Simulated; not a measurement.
## MgO: geometry relaxation (part 2 of 2)

The same run, continued: MgO (F-43m, 2 atoms in the cell); DFT, PBEsol, PAW with the program's default frozen-core files, scalar-relativistic, no spin polarisation; cutoff 420 eV, 16×16×16 k-mesh, Fermi–Dirac smearing of 0.05 eV. The structure was built on a prototype by a generator; it need not be a known phase. It belongs to a series of runs on one base structure; here: cell relaxed at zero pressure.

Geometry of the input (Å; fractional positions):
```
0.0000  2.2468  2.2468
2.2468  0.0000  2.2468
2.2468  2.2468  0.0000
Mg 0.0000  0.0000  0.0000
O  0.2500  0.2500  0.2500
```

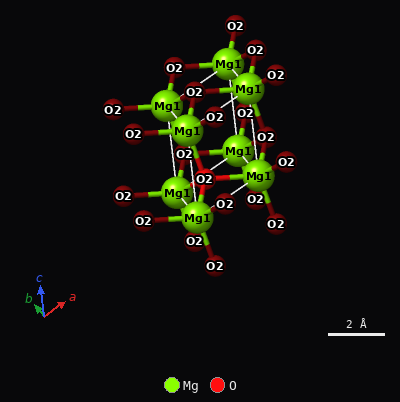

Figure 1. The geometry at step 4 of the log (ball-and-stick view of the cell of the calculation, seen slightly off an axis; neighbours outside the cell are drawn fainter; atoms are numbered from 1 in the order of the input).

What the program printed, continued
```
SCF iter   1: F=—  HF=-2475.568903 eV  |F-HF|=—  |Δ(HF+E_count)|=         —  Δρ=1.91e-5  dr2=1.22e-8  ethr=3.40e-8  ⟨swp⟩=3.9  Hψ=15865  notcnv=0
preconditioner: auto → none  [insulator: Δε(μ)=3.487 eV  Ē_g=16.589 eV  σ=0.050 eV  W_gap=1.00  n_scr=8 (ndim 8)  ℏωp=21.5 eV  f_vac=0.006  D(μ)=0.00/eV (n_scr^D=0)  ε∞_Penn≈2.7]
SCF iter   2: F=—  HF=-2475.568919 eV  |F-HF|=—  |Δ(HF+E_count)|=   1.57e-5  Δρ=9.09e-6  dr2=2.40e-9  ethr=7.63e-11  ⟨swp⟩=2.0  Hψ=2902  notcnv=0
SCF iter   3: F=—  HF=-2475.568919 eV  |F-HF|=—  |Δ(HF+E_count)|=   5.49e-9  Δρ=1.35e-6  dr2=1.92e-10  ethr=1.50e-11  ⟨swp⟩=3.0  Hψ=2876  notcnv=0
iter 4 did not close the SCF: its close was put off for the readings that it lacked (scf_convergence_deferred on its scf_iter line)
SCF iter   4: F=-2475.568919 eV  HF=-2475.568919 eV  |F-HF|=7.73e-12  |Δ(HF+E_count)|=  2.09e-11  Δρ=4.01e-7  dr2=9.90e-12  ethr=1.20e-12  ⟨swp⟩=2.3  Hψ=2915  notcnv=0
iter 5 did not close the SCF: its close was put off for the readings that it lacked (scf_convergence_deferred on its scf_iter line)
SCF iter   5: F=-2475.568919 eV  HF=-2475.568919 eV  |F-HF|=4.55e-13  |Δ(HF+E_count)|=  1.23e-11  Δρ=2.71e-8  dr2=6.33e-14  ethr=1.00e-12  ⟨swp⟩=1.0  Hψ=1740  notcnv=0
iter 6 did not close the SCF: its close was put off for the readings that it lacked (scf_convergence_deferred on its scf_iter line)
SCF iter   6: F=-2475.568919 eV  HF=-2475.568919 eV  |F-HF|=1.36e-12  |Δ(HF+E_count)|=    0.00e0  Δρ=4.87e-9  dr2=1.75e-15  ethr=1.00e-12  ⟨swp⟩=1.0  Hψ=1740  notcnv=0
iter 7 did not close the SCF: its close was put off for the readings that it lacked (scf_convergence_deferred on its scf_iter line)
SCF iter   7: F=-2475.568919 eV  HF=-2475.568919 eV  |F-HF|=0.00e0  |Δ(HF+E_count)|=    0.00e0  Δρ=1.82e-9  dr2=3.91e-16  ethr=1.00e-12  ⟨swp⟩=1.0  Hψ=1740  notcnv=0
SCF iter   8: F=-2475.568919 eV  HF=-2475.568919 eV  |F-HF|=0.00e0  |Δ(HF+E_count)|=  4.55e-13  Δρ=3.55e-10  dr2=4.22e-18  ethr=1.00e-12  ⟨swp⟩=2.5  Hψ=5120  notcnv=0
SCF 7 converged in 8 iterations: F = -2475.568919 eV  dr2 = 4.22e-18
relax step   7: F+E_penalty+E_count = -2475.56891910 eV  Δ(F+E_penalty+E_count) = -1.910e-4 eV  max|allowed force component| = 1.156e-16 eV/Å  Δτ_max = 0.0000 Å  P = +0.025 GPa  Ω = 23.936 Å³  stress off target by 2.53e-2 GPa  SCF on the basis re-selected at this cell (its energy is not comparable with the rows above)  (8 SCF iters)
```

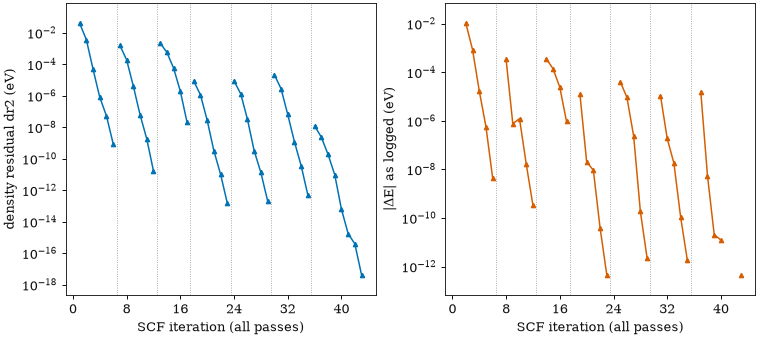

Figure 2. Convergence of the self-consistent field: density residual dr2 and size of the energy change against the SCF iteration. The dotted lines part the SCF passes of the relaxation: geometry steps, rejected trials and re-solves on a re-selected basis. The 7 passes take 5 to 8 iterations each, 43 in all.

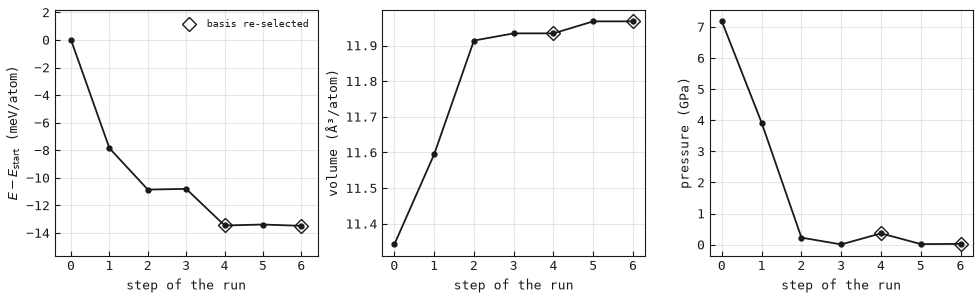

Figure 3. Progress of the relaxation, step by step (the first geometry is step 0 here and step 1 in the log).

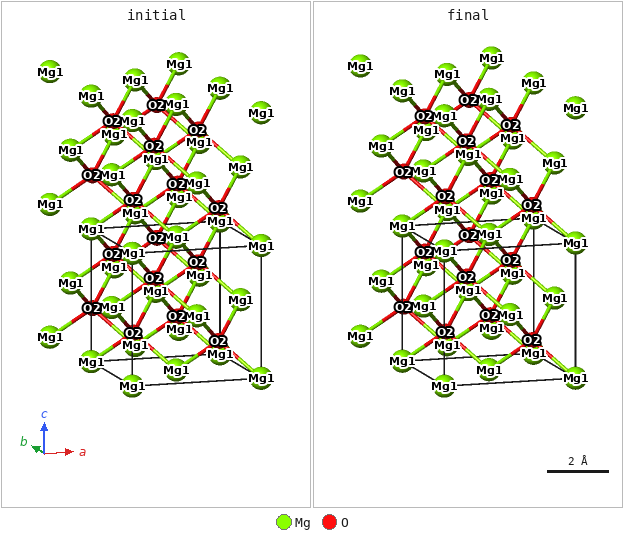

Figure 4. Before (left) and after (right) the relaxation, at one scale (ball-and-stick view of the cell 4 times as large as that of the calculation, set on its symmetry axes, repeated 1 × 2 × 2, seen slightly off an axis). The atoms keep their places relative to the cell (all moves are under 0.005 Å). The volume changes by +5.5 %, with a = b = c 4.494 → 4.575 Å (+1.8 %). Among the contacts that change: Mg1–O2 1.946 → 1.981 Å. The space group stays F-43m (No. 216). After 4 geometry steps the energy has fallen by 13.4 meV per atom. All forces vanish by symmetry, so only the cell relaxes. The pressure goes from 7.18 to 0.03 GPa. 1 further SCF at an unchanged geometry re-selected the plane-wave basis for the new cell. The energy change given includes the shifts at the re-selections in mid-walk, which come without any move. A last SCF at the same geometry on a re-selected plane-wave basis shifts the energy by −0.1 meV per atom. (Atoms are counted from 1 in the order of the input.)

```
basis re-selected at this cell: Δ(F+E_penalty+E_count) = -1.910e-4 eV, ΔP = +0.006 GPa vs the last step (what re-selecting the basis moved, of the pressure what is left beyond the Pulay correction that the steps carried, after the strain that the cell walked since its last selection, with what the two solves' SCF thresholds leave and, on support functions, any second-order correction that the steps lacked; it is no measure of the basis error at this ecutwfc). This SCF's stress stands 2.53e-2 GPa from its target on what of the cell is left free (relax.cell.stress_tol is 5.00e-2 GPa) and its largest allowed force component is 1.16e-16 eV/Å (relax.f_tol is 5.00e-3 eV/Å): within both
SCF converged after 8 iterations
Free energy (F): -2475.568919 eV
Harris-Foulkes:  -2475.568919 eV  (|F-HF|=0.00e0)
Internal energy: -2475.568919 eV  (E = F + TS)
E sigma→0 (E₀):  -2475.568919 eV
Fermi energy:    6.367082 eV
--- Per-component energies (eV) ---
  E_band       = -336.154386
  E_kinetic    = 253.236017
  E_local      = -1868.578069  (includes V_loc(G=0)·N_el)
  E_nonlocal   = 144.034724
  E_hartree    = 664.313609
  E_xc         = -103.005565
  E_vxc        = -132.654981  (∫ρ·V_xc dr)
  E_paw        = -432.875742  (= ΣΔE_a)
  E_vpaw       = -60.821780  (= ΣTr[D̂ρ^β])
  E_aug_tail   = 0.002485  (compensation charges beyond the density's cutoff)
  E_ewald      = -1132.790529
  E_core_change = 0.094150  (= ΣΔE_core)
  E_smearing   = -0.000000  (= −TS)
  E_closure    = -0.000000  (closes the sum)
  Σ components = -2475.568919   (vs F -2475.568919, Δ=0.00e0)
--- Forces (eV/Å), atoms counted from 1 ---
  atom   1  Mg    -0.00000000    -0.00000000    -0.00000000
  atom   2  O      0.00000000     0.00000000     0.00000000
  max |Σ_I F_I| component: 1.57e-16 eV/Å
--- Stress (GPa, compression-positive) ---
        0.025282       0.000000      -0.000000
        0.000000       0.025282       0.000000
       -0.000000       0.000000       0.025282
  P = ⅓ Tr σ = 0.0253 GPa (0.253 kbar)
--- Band table (eV; the first three rows and the last of 145) ---
  k-point 0: bands = ["-66.6471", "-33.5835", "-33.5835", "-33.5835", "-11.3086", "4.4899", "4.4899", "4.4899", "7.9774", "21.1244", "21.1244", "21.1244"]
  k-point 1: bands = ["-66.6470", "-33.5851", "-33.5837", "-33.5837", "-11.2840", "4.2804", "4.4820", "4.4820", "8.2174", "20.7352", "21.1335", "21.1335"]
  k-point 2: bands = ["-66.6467", "-33.5897", "-33.5843", "-33.5843", "-11.2130", "3.7876", "4.4609", "4.4609", "8.8049", "19.7973", "21.0483", "21.0483"]
  k-point 144: bands = ["-66.6431", "-33.6174", "-33.6066", "-33.5983", "-10.3997", "2.7059", "2.8585", "3.4365", "12.0333", "15.8791", "18.2177", "18.2181"]
--- Relaxed structure (5 steps of the walk, 5 accepted, 2 SCFs on fresh bases) ---
  F+E_penalty+E_count = -2475.56891910 eV   max|allowed force component| = 1.156e-16 eV/Å   (the final SCF, on the basis selected at the relaxed cell)
  cell:  # Å, volume = 23.9356 Å³
    - [6.335009997380143e-34, 2.287378778328227, 2.287378778328227]
    - [2.287378778328227, 4.166970479332408e-34, 2.287378778328227]
    - [2.287378778328227, 2.287378778328227, 1.210460472432757e-33]
  atoms:
    - { symbol: Mg, position: [2.6251379948101594e-34, 1.089342977438229e-34, 1.607227343761321e-35] }
    - { symbol: O, position: [0.24999999999999997, 0.24999999999999997, 0.24999999999999997] }
```

File rho_z.tsv
```
# z_ang	rho[e/angstrom^3]
# format = dft-planar-average/11
# lattice	0.000000000	2.287378778	2.287378778
# lattice	2.287378778	0.000000000	2.287378778
# lattice	2.287378778	2.287378778	0.000000000
# sites	2
# site	12	0.000000000	0.000000000	0.000000000
# site	8	1.143689389	1.143689389	1.143689389
0.000000	1.636448e0
0.134785	1.597943e0
0.269570	1.398261e0
0.404355	1.163623e0
0.539140	9.922200e-1
0.673925	9.040292e-1
0.808711	8.560035e-1
0.943496	7.944397e-1
1.078281	6.943652e-1
1.213066	5.637160e-1
1.347851	4.282591e-1
1.482636	3.132015e-1
1.617421	2.288058e-1
1.752206	1.706280e-1
1.886991	1.309312e-1
2.021776	1.051265e-1
2.156561	9.096577e-2
2.291346	8.888879e-2
2.426132	1.095293e-1
2.560917	1.859841e-1
2.695702	3.688689e-1
2.830487	6.850662e-1
2.965272	1.086868e0
3.100057	1.448879e0
```

File v_z.tsv
```
# z_ang	v_es[eV]	v_tot[eV]
# format = dft-planar-average/11
# xc	pbesol
# density_cutoff_ev	1680
# datasets	Mg=:simpson_from_first_knot:soft:shift=-930636	O=:simpson_from_first_knot:soft:shift=-234619
# lattice	0.000000000	2.287378778	2.287378778
# lattice	2.287378778	0.000000000	2.287378778
# lattice	2.287378778	2.287378778	0.000000000
# sites	2
# site	12	0.000000000	0.000000000	0.000000000
# site	8	1.143689389	1.143689389	1.143689389
0.000000	-3.833314e0	-1.463867e1
0.134785	-4.481596e0	-1.582954e1
0.269570	-4.539359e0	-1.631094e1
0.404355	-3.951214e0	-1.597643e1
0.539140	-2.953931e0	-1.506190e1
0.673925	-1.745650e0	-1.375230e1
0.808711	-4.232613e-1	-1.215996e1
0.943496	9.838988e-1	-1.038541e1
1.078281	2.520400e0	-8.412954e0
1.213066	4.161645e0	-6.282250e0
1.347851	5.818468e0	-4.095334e0
1.482636	7.392184e0	-1.919696e0
1.617421	8.596614e0	-9.160287e-2
1.752206	8.988224e0	8.447229e-1
1.886991	8.760799e0	1.086919e0
2.021776	8.298131e0	9.864595e-1
2.156561	7.618522e0	4.819959e-1
2.291346	6.717853e0	-3.676687e-1
2.426132	5.496788e0	-1.658293e0
2.560917	3.904142e0	-3.602438e0
2.695702	2.002301e0	-6.118023e0
2.830487	2.798404e-2	-8.780641e0
2.965272	-1.727067e0	-1.123081e1
3.100057	-2.957809e0	-1.314354e1
```

Trajectory as extended XYZ (Å, eV, eV/Å), 7 frames, from step=1 to step=7
```
2
Lattice="0.0000 2.2468 2.2468 2.2468 0.0000 2.2468 2.2468 2.2468 0.0000" Properties=species:S:1:pos:R:3:forces:R:3 step=1 energy=-2475.54196 pressure_GPa=7.18
Mg    0.0000    0.0000    0.0000    0.0000   0.0000   0.0000
O     1.1234    1.1234    1.1234    0.0000   0.0000   0.0000
2
Lattice="0.0000 2.2634 2.2634 2.2634 0.0000 2.2634 2.2634 2.2634 0.0000" Properties=species:S:1:pos:R:3:forces:R:3 step=2 energy=-2475.55766 pressure_GPa=3.92
Mg    0.0000    0.0000    0.0000    0.0000   0.0000   0.0000
O     1.1317    1.1317    1.1317    0.0000   0.0000   0.0000
2
Lattice="0.0000 2.2839 2.2839 2.2839 0.0000 2.2839 2.2839 2.2839 0.0000" Properties=species:S:1:pos:R:3:forces:R:3 step=3 energy=-2475.56366 pressure_GPa=0.23
Mg    0.0000    0.0000    0.0000    0.0000   0.0000   0.0000
O     1.1420    1.1420    1.1420    0.0000   0.0000   0.0000
2
Lattice="0.0000 2.2852 2.2852 2.2852 0.0000 2.2852 2.2852 2.2852 0.0000" Properties=species:S:1:pos:R:3:forces:R:3 step=4 energy=-2475.56356 pressure_GPa=0.01
Mg    0.0000    0.0000    0.0000    0.0000   0.0000   0.0000
O     1.1426    1.1426    1.1426    0.0000   0.0000   0.0000
2
Lattice="0.0000 2.2852 2.2852 2.2852 0.0000 2.2852 2.2852 2.2852 0.0000" Properties=species:S:1:pos:R:3:forces:R:3 step=5 energy=-2475.56886 pressure_GPa=0.36
Mg    0.0000    0.0000    0.0000    0.0000   0.0000   0.0000
O     1.1426    1.1426    1.1426    0.0000   0.0000   0.0000
2
Lattice="0.0000 2.2874 2.2874 2.2874 0.0000 2.2874 2.2874 2.2874 0.0000" Properties=species:S:1:pos:R:3:forces:R:3 step=6 energy=-2475.56873 pressure_GPa=0.02
Mg    0.0000    0.0000    0.0000    0.0000   0.0000   0.0000
O     1.1437    1.1437    1.1437    0.0000   0.0000   0.0000
2
Lattice="0.0000 2.2874 2.2874 2.2874 0.0000 2.2874 2.2874 2.2874 0.0000" Properties=species:S:1:pos:R:3:forces:R:3 step=7 energy=-2475.56892 pressure_GPa=0.03
Mg    0.0000    0.0000    0.0000    0.0000   0.0000   0.0000
O     1.1437    1.1437    1.1437    0.0000   0.0000   0.0000
```

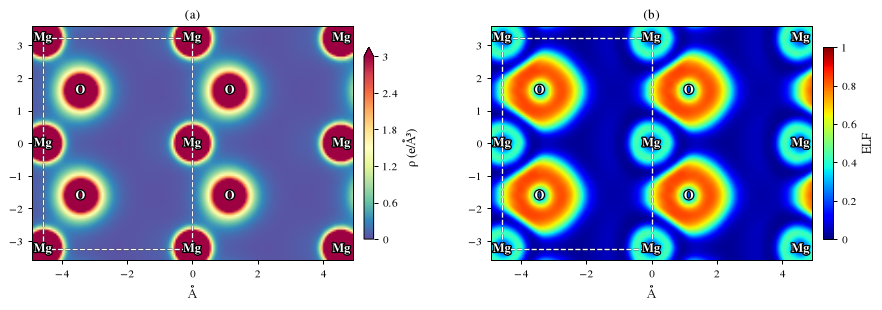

Figure 5. (a) valence charge density (pseudo); (b) ELF on the (011) plane of the conventional cell. The section cuts through Mg and O sites. Mg–O (1.98 Å): the density is about 0.45 e/Å³ at the midpoint; the ELF is about 0.35 at the midpoint. Away from the nuclei the density in this plane falls to 0.03 e/Å³ at its lowest. The fields are those of the smooth PAW valence density.

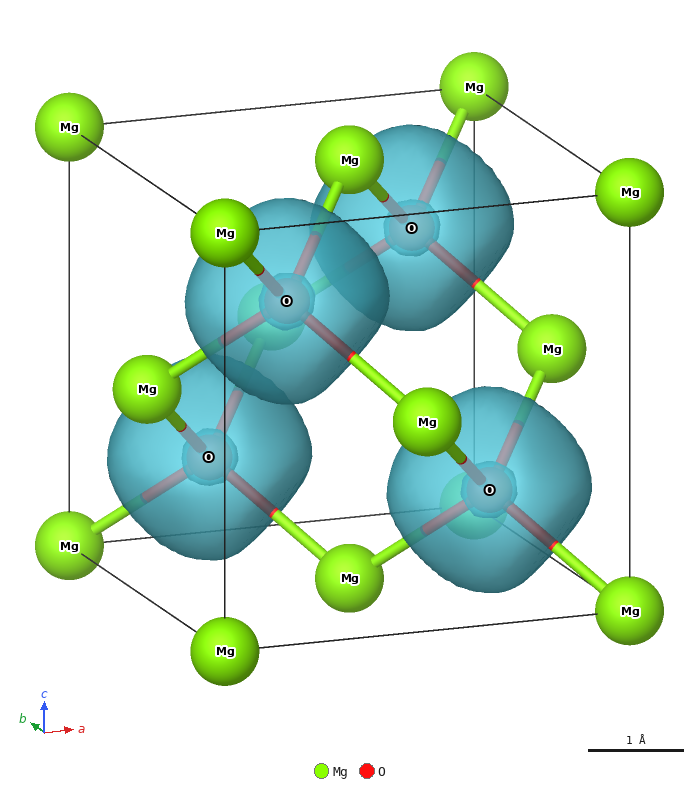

Figure 6. Isosurface of the electron localisation function at 0.6 (cyan), seen slightly off an axis. Only the valence region is drawn (cores and ρ < 0.01 e/Å³ removed). Sticks mark near contacts. The outline is the cell set on symmetry axes. Along the contacts the grid gives the following. Mg–O (1.98 Å): the ELF is about 0.35 at the midpoint.

Summary

- outcome: converged
- space group (tolerance 0.01 Å): F-43m (216)
- electrons treated: 16
- free energy: −2475.5689 eV
- Fermi energy: 6.367 eV
- gap on the k-point mesh: 3.49 eV
- pressure: 0.03 GPa
- final volume: 23.94 Å³
- largest force (length of the vector) at the end: under 0.001 eV/Å
- final cell: a = 3.235 Å, b = 3.235 Å, c = 3.235 Å, α = 60.00°, β = 60.00°, γ = 60.00°
- hardware: 1 thread of Arm Neoverse V1, 112 GiB of memory available, shared host
- wall time: 32 s
- peak memory: 0.34 GiB
